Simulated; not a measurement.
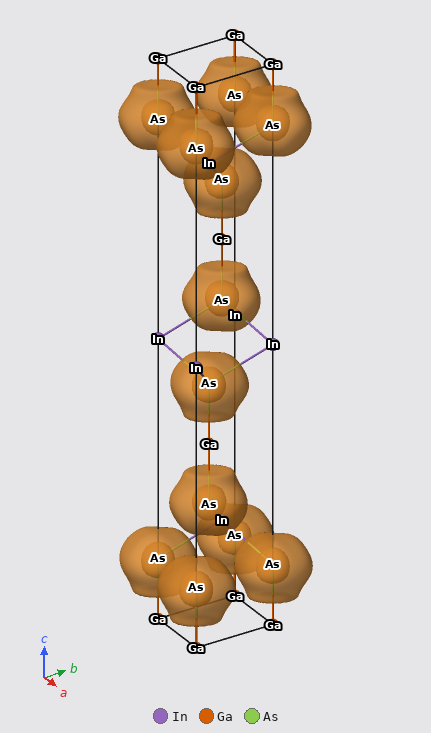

InGaAs2. Isosurface of the electron localisation function at 0.55 (orange), seen slightly off an axis. Only the valence region is drawn (cores and ρ < 0.01 e/Å³ removed). Sticks mark near contacts.

Space group R-3m; a cell that goes back to a database of computed crystals (as listed there, or changed since), not necessarily the ambient phase; started from the AlCuO2-166 prototype, which need not be the ambient phase.

The calculation used DFT, PBEsol, plane waves, PAW.

Core electrons are frozen (PAW), and the valence fields are smoothed inside the atomic spheres.

```yaml
crystal:
  lattice:
    - [4.30693, 0.00000, 0.00000]
    - [-2.15347, 3.72991, 0.00000]
    - [0.00000, 0.00000, 21.39212]
  atoms:
    - { symbol: In, position: [0.33333, 0.66667, 0.16667] }
    - { symbol: In, position: [0.00000, 0.00000, 0.50000] }
    - { symbol: In, position: [0.66667, 0.33333, 0.83333] }
    - { symbol: Ga, position: [0.00000, 0.00000, 0.00000] }
    - { symbol: Ga, position: [0.66667, 0.33333, 0.33333] }
    - { symbol: Ga, position: [0.33333, 0.66667, 0.66667] }
    - { symbol: As, position: [0.66667, 0.33333, 0.22587] }
    - { symbol: As, position: [0.33333, 0.66667, 0.55921] }
    - { symbol: As, position: [0.00000, 0.00000, 0.89254] }
    - { symbol: As, position: [0.00000, 0.00000, 0.10746] }
    - { symbol: As, position: [0.66667, 0.33333, 0.44079] }
    - { symbol: As, position: [0.33333, 0.66667, 0.77413] }
```

Where are the electrons localised?

Answer. The ELF exceeds this value in six regions on As in which the atom's valence shell and bonds are merged, counted in one cell of 12 atoms. Any copies at cell faces, edges or corners count once. Profiles from the grid: Ga–As (2.30 Å): the ELF is about 0.65 at the midpoint. In–As (2.79 Å): the ELF is about 0.50 at the midpoint.

The PBEsol relaxation behind this (4 atoms in its input) took 35 s on 2 threads of Arm Neoverse V2, with a peak memory of 0.48 GiB. Command: `dft run input.yaml --threads 2 --pin off --max-ram 2211MiB --backend cpu --events-out ev --progress --plain --runs-dir out`. The host was shared, and the program was a development build.
